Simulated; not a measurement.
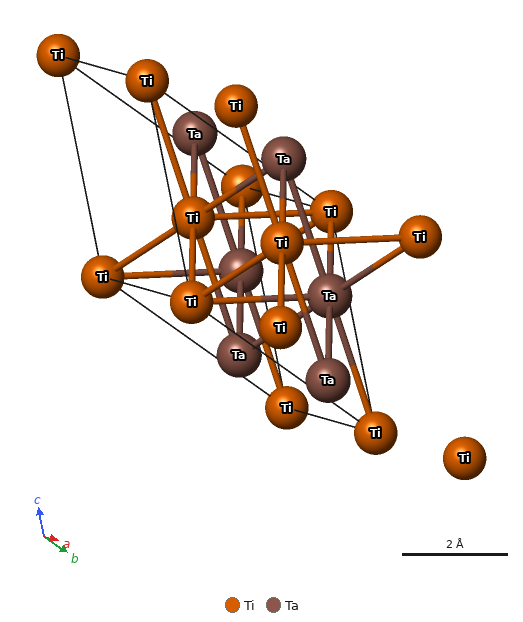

*The structure (ball-and-stick view of the cell of the calculation, repeated 2 × 1 × 1, seen slightly off an axis). An atom can appear more than once, as a periodic image.*

Near neighbours in the periodic cell (some may lie outside the picture): Ti has 4 Ta at 2.85 Å and 4 Ti at 2.85 Å; Ta has 4 Ta at 2.85 Å and 4 Ti at 2.85 Å.

# Band-structure calculation of TaTi

- system: TaTi (I4₁/amd, 4 atoms in the cell)
- method: DFT PBE, scalar-relativistic, plane waves, PAW, spin-polarised

The structure was made by a generator, so it may or may not be a known phase. Figures and captions count atoms from 1; the log counts them from 0 in places.

## The program's output
```
Warning: checkpoint.read: spin seed differs: saved 986ebcc5cb04…, current afae5ca7a117…; the loaded state replaces the seed-built initial guess (but the starting_ns of a DFT+U solve that opens without the state's occupation matrices), so the run may converge into the producing seed's basin, or, where the symmetry group that follows from this deck's starting moments and starting_ns does not hold the saved magnetisation, lose that magnetisation at its first build. Where atoms have moved since the state was saved, this difference can also decide whether moments are moved with them. A self-consistent run of this deck without the state starts from its starting moments and, under a DFT+U term, its starting_ns
scf.n_extra_bands = 10 over 25 filled bands (N_el = 50.0): the run solves 35 bands
Engine: dft, x86_64-unknown-linux-gnu
Pseudopotentials: kind: paw
Pseudopotential: Ti, paw, valence charge 12, recommended cutoff 420 eV (normal), Ti.paw
Pseudopotential: Ta, paw, valence charge 13, recommended cutoff 420 eV (normal), Ta.paw
Functional definition: PBE
  parameter kappa = 0.804
  parameter beta = 0.06672455060314922
  exchange = pbe_x(kappa = kappa, mu = beta*pi^2/3)
  correlation = pbe_c(beta = beta)
Crystal: 4 atoms, lattice volume = 70.985 Å³
Basis set: ecut = 420 eV, 1411 PW (Γ), exchange–correlation on 64×64×64 points (8 copies of the dense FFT grid, shifted against one another)
Bands: 35, of which v1, the nominal top of the filled ones, is band 25 counted from 1 (24 counted from 0)
Symmetry: 16 space group operations
Space group: I41/amd (ITA 141), of the structure as read, at distance tolerance 4.1e-5 Å
Magnetic group: BNS 141.551 (UNI 1211), of the structure as read, at distance tolerance 4.1e-5 Å
k-points: 244 of 2744
Non-local potential: Ti, projectors of the file, l = 0: 3, l = 1: 2, l = 2: 3, l = 3: 1
Non-local potential: Ta, projectors of the file, l = 0: 3, l = 1: 2, l = 2: 2, l = 3: 1
PAW form: soft (Blöchl's): semilocal exchange-correlation on the pseudo side does not see the compensation charge
PAW one-centre angular grid: Ti, 590 points (default); XC on 64 Gauss nodes
PAW one-centre angular grid: Ta, 590 points (default); XC on 64 Gauss nodes
Initial density: read from a saved state, or passed on in memory by an earlier SCF of this step, an earlier step, the calling program or the single point that the run made first
Stability of the state it starts from, as read at its close in the collinear treatment: not read negative (Ritz values of 1 − χ₀K, real part plus size of imaginary part, from 0.83 to 1.0, by its mixing steps under the symmetry group of the SCF that read it); its run was given moments
Starting moments: Σ|m| = 0.98 μB on 2 of 4 sites; this step starts from the density that it was given
Initial wavefunctions: pseudopotential atomic-orbital guess
Functional: x = pbe(κ = 0.804, μ = 0.2195149727645171), c = pbe(β = 0.06672455060314922)
iter 1 solved again at ethr=3.90e-8 eV; its pass at ethr=3.10e-3 eV (dr2=1.95e-5 eV) is discarded
SCF iter   1: F=—  HF=-24863.617634 eV  |F-HF|=—  |Δ(HF+E_count)|=         —  Δρ=3.29e-7 (↑2.78e-7 ↓3.29e-7)  dr2=3.72e-10  dr2_m=2.69e-12  M=1.112 μB ∫|m|=1.324 μB  β_m=0.30  ethr=3.90e-8  ⟨swp⟩=4.1  Hψ=105335  notcnv=0
eigensolver tolerance schedule: the retry pair's looser diagonalisation over-reported the residual by 52430.71 of it (diagonalisation noise at 1.94 of the residual, at the tolerance the schedule requests for it); recorded, not acted on — ethr = c·dr2/N_el stays at c = 1.0e-1
preconditioner: auto → Kerker (q_TF=auto, 2.574 Å⁻¹)  [metal: Δε(μ)=0.000 eV  Ē_g=4.082 eV  σ=0.100 eV  W_gap=0.00  n_scr=14 (ndim 8)  ℏωp=18.7 eV  f_vac=0.000  D(μ)=7.87/eV (n_scr^D=112)]
spin=Collinear: Kerker preconditioning applied to the charge; magnetization (m = ρ↑ − ρ↓) channel mixes plain (no charge-response kernel on spin).
SCF iter   2: F=-24863.617633 eV  HF=-24863.617633 eV  |F-HF|=5.17e-10  |Δ(HF+E_count)|=   1.42e-7  Δρ=3.47e-7 (↑3.47e-7 ↓2.78e-7)  dr2=5.65e-10  dr2_m=9.85e-13  M=1.112 μB ∫|m|=1.324 μB  ethr=1.00e-12  ⟨swp⟩=9.4  Hψ=95236  notcnv=0
SCF 1 converged in 2 iterations: F = -24863.617633 eV  dr2 = 5.65e-10
  greatest PAW one-centre occupation: 1.000 electrons in one spin orbital (limit 2), on the Ta atom at site 3 (counted from 0), in its partial waves of l = 0
NSCF: frozen V_eff on 130 k-points
NSCF: frozen V_eff on 405 k-points
SCF converged after 2 iterations
Magnetization: 1.1121 μB (25.5561 up, 24.4439 down)
Absolute magnetization: 1.3280 μB (∫|ρ↑−ρ↓|, with the PAW one-centre terms)
Spin contamination: 0.0604 ħ² per cell (⟨S²⟩ above its minimum at these occupations)
Per-site moments (μB) at R_I (Å): [(0.44668756235378754, 1.1739975321100267), (0.44668756235378737, 1.1739975321100267), (-0.03165348606009524, 1.1739975321100267), (-0.031653486060095326, 1.1739975321100267)]
Free energy (F): -24863.617633 eV
Harris-Foulkes:  -24863.617633 eV  (|F-HF|=5.17e-10)
Internal energy: -24863.578276 eV  (E = F + TS)
E sigma→0 (E₀):  -24863.597955 eV
Entropy (-TS):   -0.039358 eV (-9.839 meV/atom)
Fermi energy:    15.887970 eV
--- Per-component energies (eV) ---
  E_band       = -526.715999
  E_kinetic    = 1276.455907
  E_local      = -2728.236853  (includes V_loc(G=0)·N_el)
  E_nonlocal   = 45.954925
  E_hartree    = 1049.107429
  E_xc         = -631.622640
  E_vxc        = -651.707593  (∫ρ·V_xc dr)
  E_paw        = -18888.311047  (= ΣΔE_a)
  E_vpaw       = -567.398306  (= ΣTr[D̂ρ^β])
  E_aug_tail   = 0.000544  (compensation charges beyond the density's cutoff)
  E_ewald      = -4986.926540
  E_smearing   = -0.039358  (= −TS)
  E_closure    = -0.000000  (closes the sum)
  Σ components = -24863.617633   (vs F -24863.617633, Δ=0.00e0)
--- Forces (eV/Å), atoms counted from 1 ---
  atom   1  Ti     0.00000000     0.00000000    -0.00000000
  atom   2  Ti    -0.00000000    -0.00000000     0.00000000
  atom   3  Ta     0.00000000    -0.00000000    -0.00000000
  atom   4  Ta    -0.00000000    -0.00000000     0.00000000
  max |Σ_I F_I| component: 1.30e-17 eV/Å
--- Stress (GPa, compression-positive) ---
       -0.037089      -0.000000       0.000000
       -0.000000      -0.037089      -0.000000
        0.000000      -0.000000       0.045102
  P = ⅓ Tr σ = -0.0097 GPa (-0.097 kbar)
--- Band table (eV; the first three rows and the last of 488) ---
  k-point 0 ↑: bands = ["-51.1647", "-51.0576", "-40.7545", "-40.6503", "-17.8830", "-17.8830", "-17.8811", "-17.5247", "-17.5235", "-17.5235", "-17.0854", "-17.0854", "-17.0852", "-16.7993", "-16.7993", "-16.7993", "8.8202", "12.8702", "12.8753", "14.8039", "14.8039", "14.8117", "14.8491", "14.8491", "14.8573", "16.5958", "16.6126", "16.6126", "18.5543", "18.5635", "19.5873", "19.5975", "20.5274", "20.5274", "20.5312"]
  k-point 1 ↑: bands = ["-51.1634", "-51.0590", "-40.7532", "-40.6517", "-17.8920", "-17.8903", "-17.8788", "-17.5223", "-17.5218", "-17.5210", "-17.0818", "-17.0751", "-17.0749", "-16.8099", "-16.8025", "-16.8024", "8.9194", "12.9264", "12.9311", "14.6541", "14.6821", "14.6827", "14.6937", "15.0644", "15.0653", "16.5847", "16.6014", "16.6527", "18.4947", "18.5786", "19.5595", "19.5922", "20.2577", "20.2582", "20.2897"]
  k-point 2 ↑: bands = ["-51.1594", "-51.0629", "-40.7495", "-40.6556", "-17.9174", "-17.9161", "-17.8663", "-17.5193", "-17.5127", "-17.5111", "-17.0713", "-17.0503", "-17.0502", "-16.8385", "-16.8102", "-16.8101", "9.2112", "13.0717", "13.0965", "14.2730", "14.2872", "14.6170", "14.6171", "15.3803", "15.3805", "16.5592", "16.5758", "16.7719", "18.2953", "18.6156", "19.4669", "19.5823", "19.6519", "19.6565", "20.0254"]
  k-point 243 ↓: bands = ["-51.1261", "-51.1261", "-40.3173", "-40.3173", "-18.0542", "-18.0542", "-17.6980", "-17.6980", "-17.3976", "-17.3976", "-16.6839", "-16.6839", "-16.5890", "-16.5890", "-16.4150", "-16.4150", "12.4472", "12.4472", "12.8420", "12.8420", "14.9891", "14.9891", "15.5555", "15.5555", "17.1727", "17.1727", "17.2757", "17.2757", "17.4265", "17.4265", "18.5755", "18.5755", "18.9829", "18.9829", "19.7127"]
--- Löwdin populations: 4 sites ---
  site symbol       q [e]    m [muB]
     0     Ti     11.6719     0.5642
     1     Ti     11.6719     0.5642
     2     Ta     13.1194    -0.0369
     3     Ta     13.1194    -0.0369
  spilling = 0.008346 (of n_electrons = 50.000000)
--- Bader charges: 4 sites ---
  site symbol  charge [e]  shift [e]    m [muB]
     0     Ti      0.7922     0.0016     0.5130
     1     Ti      0.7922     0.0016     0.5130
     2     Ta     -0.7922     0.0016     0.0431
     3     Ta     -0.7922     0.0016     0.0431
  estimated error of the sums over rays = 7.4e-4 e
```

## File bader_charges.tsv
```
# site	symbol	x_ang	y_ang	z_ang	partial_charge_e	electrons	volume_ang3	relative_density_drop	shared_charge_e	partial_wave_shift_e	spin_moment_mub
# quadrature_error_electrons = 7.4e-4
0	Ti	0.0000	2.3252	1.6412	0.79218	21.20782	12.73	-	0.79218	0.00163	0.51301
1	Ti	0.0000	0.0000	0.0000	0.79218	21.20782	12.73	-	0.79218	0.00163	0.51301
2	Ta	0.0000	0.0000	3.2824	-0.79218	73.79218	22.76	-	-0.79218	0.00163	0.04306
3	Ta	2.3252	0.0000	1.6412	-0.79219	73.79219	22.76	-	-0.79219	0.00163	0.04306
```

## File populations.tsv
```
# site	symbol	l	j	q_up	q_dn
# orbitals = lowdin
# n_electrons = 50.000000
# spilling = 0.008346
0	Ti	0_3S	-	0.957832	0.958001
0	Ti	0_4S	-	0.422339	0.397985
0	Ti	1_3P	-	2.994333	2.992989
0	Ti	2_3D	-	1.743562	1.204855
1	Ti	0_3S	-	0.957832	0.958001
1	Ti	0_4S	-	0.422339	0.397985
1	Ti	1_3P	-	2.994333	2.992989
1	Ti	2_3D	-	1.743562	1.204855
2	Ta	0_5S	-	0.976410	0.975873
2	Ta	0_6S	-	0.469645	0.461222
2	Ta	1_5P	-	2.989508	2.988038
2	Ta	2_5D	-	2.105702	2.153052
3	Ta	0_5S	-	0.976410	0.975873
3	Ta	0_6S	-	0.469645	0.461222
3	Ta	1_5P	-	2.989508	2.988038
3	Ta	2_5D	-	2.105702	2.153052
```

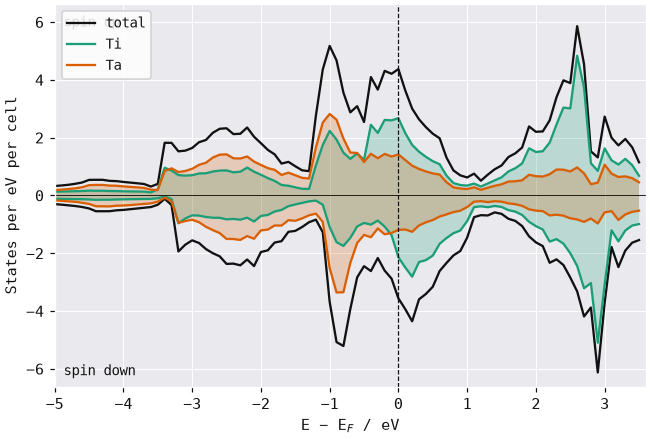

*Density of states (projected on Löwdin-orthogonalised atomic shells), with energies from the Fermi level.*

There are states at the Fermi level: a metal at this level of theory.

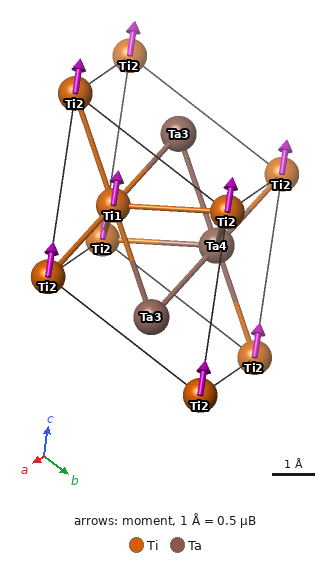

*Magnetic moments of the sites as pink arrows (ball-and-stick view of the cell of the calculation, seen slightly off an axis; atoms are numbered from 1 in the order of the input); small moments hardly show. The run is collinear, so the axis drawn is arbitrary.*

Site moments: Ti1, Ti2 (0.45 μB). They are counted near the atoms and needn't add up to the moment of the cell.

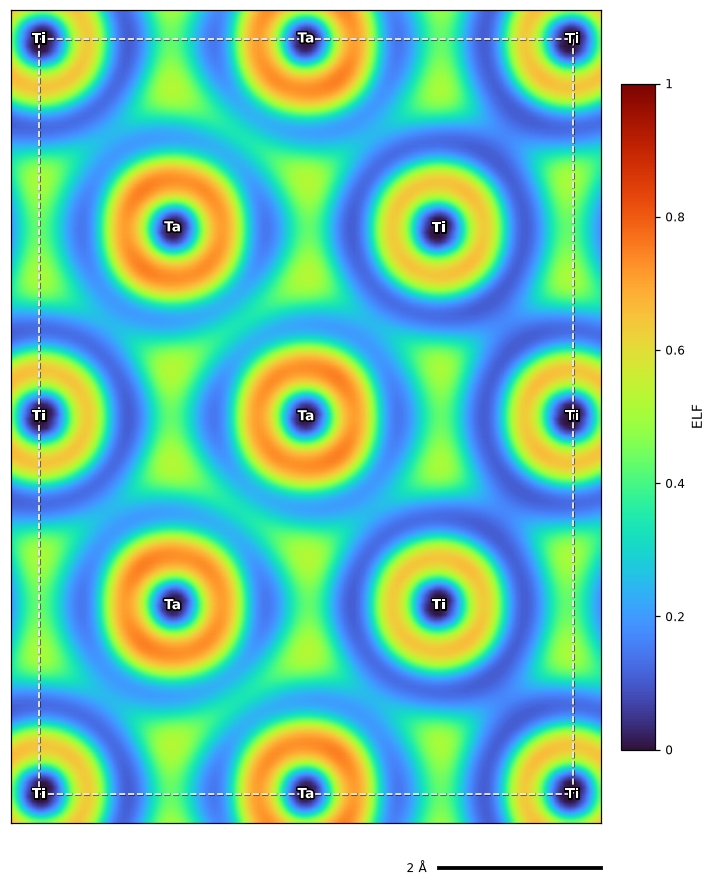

*Electron localisation function on the (11̄0) plane of the conventional cell.*

The section cuts through Ti and Ta sites. Ti–Ti (2.85 Å): the ELF is about 0.15 at the midpoint; no shared electron pair. Ta–Ti (2.85 Å): the ELF is about 0.25 at the midpoint (no shared electron pair). Ta–Ta (2.85 Å): the ELF is about 0.35 at the midpoint (no shared electron pair). The ELF has a maximum of about 0.55 in the space between the atoms. The strong features right at Ti and Ta lie inside the PAW spheres (semicore, d or f shells) and say nothing about bonding. In a PAW calculation such maps are meaningful between the atoms, not at the nuclei.

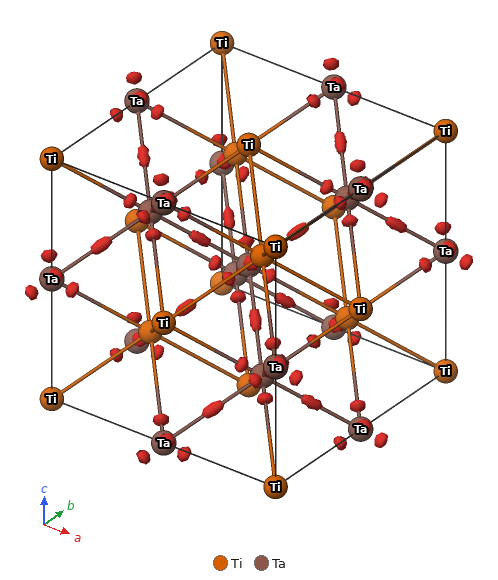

*Isosurfaces of the spin density at +0.015 (blue) and −0.015 e/Å³ (red), seen at an oblique angle. Sticks mark near contacts. The outline is the cell set on symmetry axes.*

The cell of the calculation (4 atoms) carries 1.1 μB net.

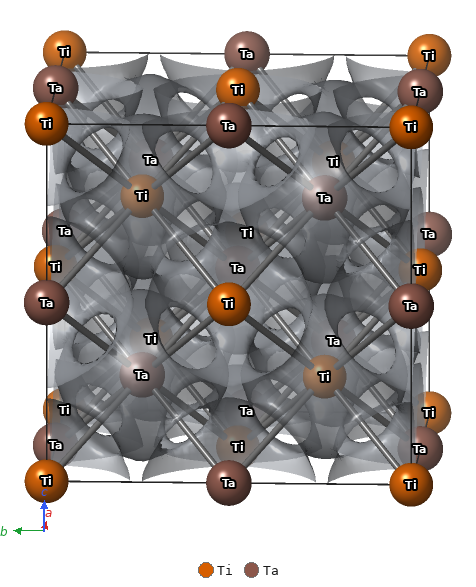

*Isosurface of the ELF at 0.4 (grey), seen at an oblique angle. Core shells and regions of very low density are left out. Sticks mark near contacts. The outline is the cell set on symmetry axes.*

Values along some short contacts: Ti–Ti (2.85 Å): the ELF is about 0.15 at the midpoint; no localised pair between them. Ta–Ti (2.85 Å): the ELF is about 0.25 at the midpoint; no shared electron pair.

This output came from the following input.

## The input
```yaml
crystal:
  lattice:
    - [-2.325177224, 2.325177224, 3.2824245891]
    - [2.325177224, -2.325177224, 3.2824245891]
    - [2.325177224, 2.325177224, -3.2824245891]
  atoms:
    - { symbol: Ti, position: [0.75, 0.25, 0.5], spin: 0.49 }
    - { symbol: Ti, position: [0.0, 0.0, 0.0], spin: 0.49 }
    - { symbol: Ta, position: [0.5, 0.5, 0.0] }
    - { symbol: Ta, position: [0.25, 0.75, 0.5] }
basis:
  ecutwfc: 420
kpoints:
  mp_grid: { grid: [14, 14, 14] }
  band_path:
    path:
      - [[0.0, 0.0, 0.0], [0.0, 0.0, 0.5], [0.25, 0.25, 0.25], [0.0, 0.5, 0.0], [0.0, 0.0, 0.0], [0.5, 0.5, -0.5], [0.37544767, 0.62455233, -0.37544767]]
      - [[-0.37544767, 0.37544767, 0.37544767], [0.0, 0.0, 0.0]]
      - [[0.0, 0.0, 0.5], [-0.25089535, 0.25089535, 0.5]]
      - [[0.5, 0.5, -0.25089535], [0.5, 0.5, -0.5]]
    npoints: 14
hamiltonian:
  xc: pbe
scf:
  occupations: { method: gaussian, width: 0.1 }
  n_extra_bands: 10
output:
  forces: true
  stress: true
  eigenvalues: true
  populations: true
  dos: { projected: true, de: 0.02, nscf_kmesh: { grid: [17, 17, 17] } }
  bader: true
  write_density: true
  write_potential: true
  elf: true
  volumetric_format: npy
magnetization:
  spin_polarized: true
checkpoint:
  read: start.run
  write: ck
  compress: false
  write_wavefunctions: false
  write_every: 100000
```

Launch command:
```bash
dft run input.yaml --threads 1 --pin off --max-ram 2560MiB --backend cpu --events-out ev --progress --plain --runs-dir out
```

## Summary

```json
{"quantity": "outcome", "value": "converged"}
{"quantity": "space group (tolerance 0.01 Å)", "value": "I4₁/amd (141)"}
{"quantity": "electrons treated", "value": "50"}
{"quantity": "free energy", "value": "−24863.6176 eV"}
{"quantity": "Fermi energy", "value": "15.888 eV"}
{"quantity": "gap on the k-point mesh", "value": "none (metallic)"}
{"quantity": "net moment of the cell", "value": "1.11 μB"}
{"quantity": "integrated absolute moment", "value": "1.33 μB"}
{"quantity": "pressure", "value": "−0.01 GPa"}
{"quantity": "largest force (length of the vector)", "value": "under 0.001 eV/Å"}
{"quantity": "hardware", "value": "1 thread of Intel Xeon (Granite Rapids), 32 GiB of memory available, shared host"}
{"quantity": "wall time", "value": "96 s"}
{"quantity": "peak memory", "value": "1.1 GiB"}
```

The program warns: no lower state was ruled out. Spin–orbit coupling is left out, which matters for Ta.
